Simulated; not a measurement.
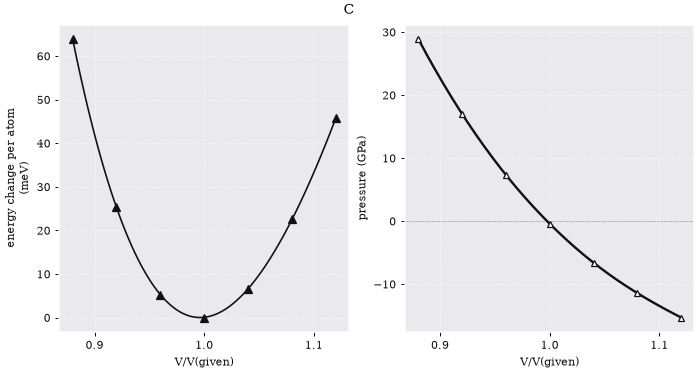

The picture above shows the energy change per atom and pressure against V/V(given) for C, space group Im-3m (No. 229).

Structure:
```
CELL_PARAMETERS angstrom
-1.19318 1.19318 1.19318
1.19318 -1.19318 1.19318
1.19318 1.19318 -1.19318
ATOMIC_POSITIONS crystal
C 0.00000 0.00000 0.00000
```

Method: plane-wave DFT, scalar-relativistic PAW made under PBE with cores redone for the functional, no dispersion; the given relaxed cell is scaled uniformly, energy at zero smearing counts from the unscaled cell, pressure at the given Fermi-Dirac smearing is positive in compression. Level: revPBE, no spin polarisation.

| setting | value |
| --- | --- |
| wave cutoff | 420 eV |
| smearing width | 0.1 eV |
| k mesh | 21×21×21 |

V(given) is 6.79 Å³/atom.

> What equilibrium volume and bulk modulus follow from the curve?

A third-order Birch–Murnaghan fit gives V0 = 6.77 Å³/atom, B0 = 175 GPa and B′ = 4.7.

> What does the pressure do across the range?

It falls from 28.98 GPa at V/V(given) 0.88 to −15.31 GPa at 1.12, and changes sign near 1.00.

Cost: 7 timed runs behind this (revPBE equation of state) took 0.7 to 0.98 s of wall time each (median 0.71 s), on 2 threads (processor not recorded). The program was a development build.
